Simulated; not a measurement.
# RbCdCl3: what the fields show

The calculation's input:

```
crystal:
  lattice:
    - [5.2123664484, 0.104247329, 0.0]
    - [0.104247329, 5.2123664484, 0.0]
    - [0.0, 0.0, 5.2123664484]
  atoms:
    - { symbol: Rb, position: [0.0, 0.0, 0.0] }
    - { symbol: Cd, position: [0.5, 0.5, 0.5] }
    - { symbol: Cl, position: [0.5, 0.5, 0.0] }
    - { symbol: Cl, position: [0.5, 0.0, 0.5] }
    - { symbol: Cl, position: [0.0, 0.5, 0.5] }
kpoints:
  mp_grid: { grid: [6, 6, 6] }
  band_path:
    path: [[0.0, 0.0, 0.0], [0.0, 0.5, 0.0], [0.5, 0.5, 0.0], [0.5, 0.5, 0.5]]
    npoints: 1
hamiltonian:
  xc: pbe
scf:
  occupations: { method: fermi_dirac, width: 0.02 }
  n_extra_bands: 5
output:
  forces: true
  stress: true
  eigenvalues: true
  write_density: true
  write_potential: true
  elf: true
  volumetric_format: npy
```

Command:

```sh
dft run input.yaml --threads 4 --pin off --max-ram 4608MiB --backend cpu --events-out ev --progress --plain --runs-dir out
```

Below, planes, directions and counts refer to the conventional cell (a = 7.22 Å, b = 7.52 Å, c = 5.21 Å, α = 90.00°, β = 90.00°, γ = 90.00°).

Space group Cmmm; started from the cubic perovskite prototype, which need not be the ambient phase; changed on purpose from its base cell (shear xy strain +4.0%).

The calculation used DFT, PBE, plane waves, PAW.

The density is the valence pseudo-density of a PAW calculation; it isn't the true density close to the nuclei.

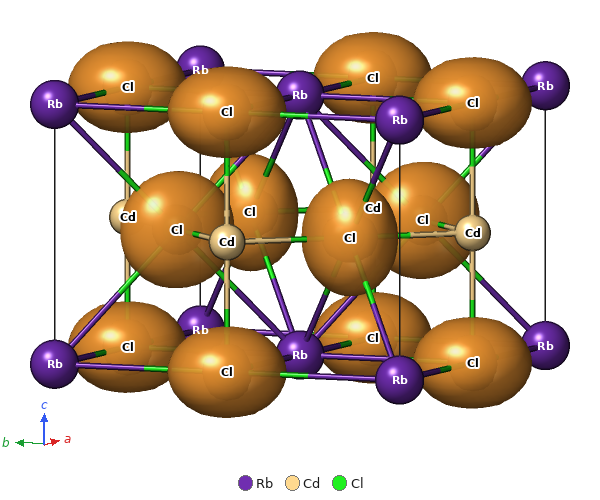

Figure 1. Isosurface of the ELF at 0.8 (orange), seen at an oblique angle. Core shells and regions of very low density are left out. Sticks mark near contacts.

> Where are the electrons localised?

At this value the surface marks out six regions wrapped around Cl (the valence shell of each), counted in one cell of 10 atoms. Regions shared between cells count once. Profiles from the grid: Cd–Cl (2.61 Å): the ELF peaks at about 0.85 in the valence shell of Cl, 0.8 Å from its nucleus, and drops to about 0.10 between the two atoms; no shared electron pair shows on this line. Rb–Cl (3.61 Å): the ELF is about 0 at the midpoint: a closed-shell, largely ionic contact.

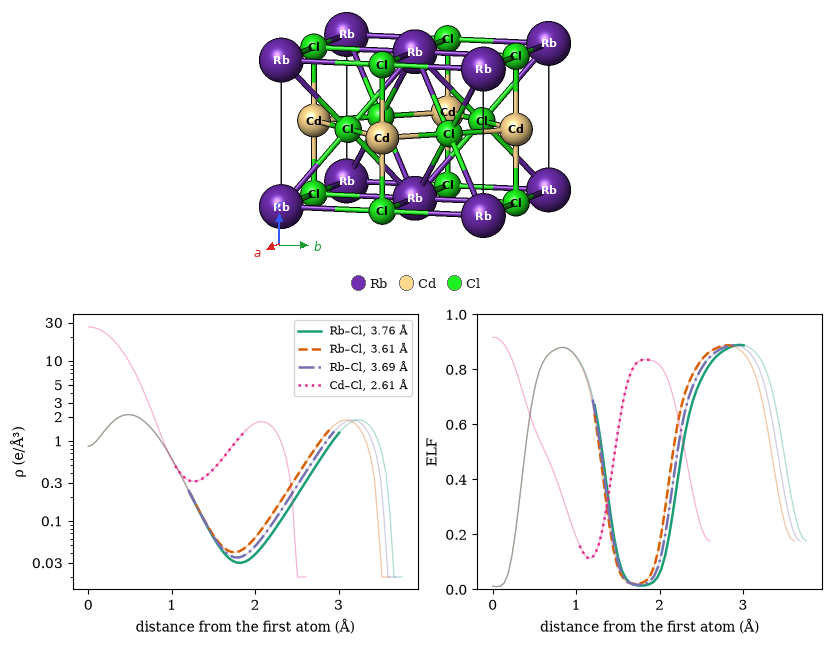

Figure 2. Valence charge density (pseudo) and electron localisation function along straight lines between neighbouring atoms. Thin, pale parts lie inside the atomic spheres. The structure is drawn too.

> What can be read from the curves?

Rb–Cl (3.76 Å): ρ is about 0.03 e/Å³ halfway; the ELF is about 0 at the midpoint; a closed-shell, largely ionic contact.
Rb–Cl (3.61 Å): ρ at the midpoint is about 0.04 e/Å³; the ELF is about 0 at the midpoint; a largely ionic contact.
Rb–Cl (3.69 Å): ρ is about 0.04 e/Å³ halfway; the ELF is about 0 at the midpoint (a largely ionic contact).
Cd–Cl (2.61 Å): ρ is about 0.32 e/Å³ halfway; the ELF peaks at about 0.85 in the valence shell of Cl, 0.8 Å from its nucleus, and drops to about 0.10 between the two atoms (no localised pair shows between them).

> Metal or insulator at this level of theory?

It is gapped, with a Kohn–Sham gap of 1.8 eV at the computed k-points (the band edges may lie off the mesh, which would make the gap smaller).

Time and hardware: the PBE single point behind this (5 atoms in its input) needed 19 s on 4 threads of Intel Xeon at 2.5 GHz (Skylake/Cascade Lake), with a peak memory of 0.56 GiB. The host was shared, so the time is rough. The program was a development build.
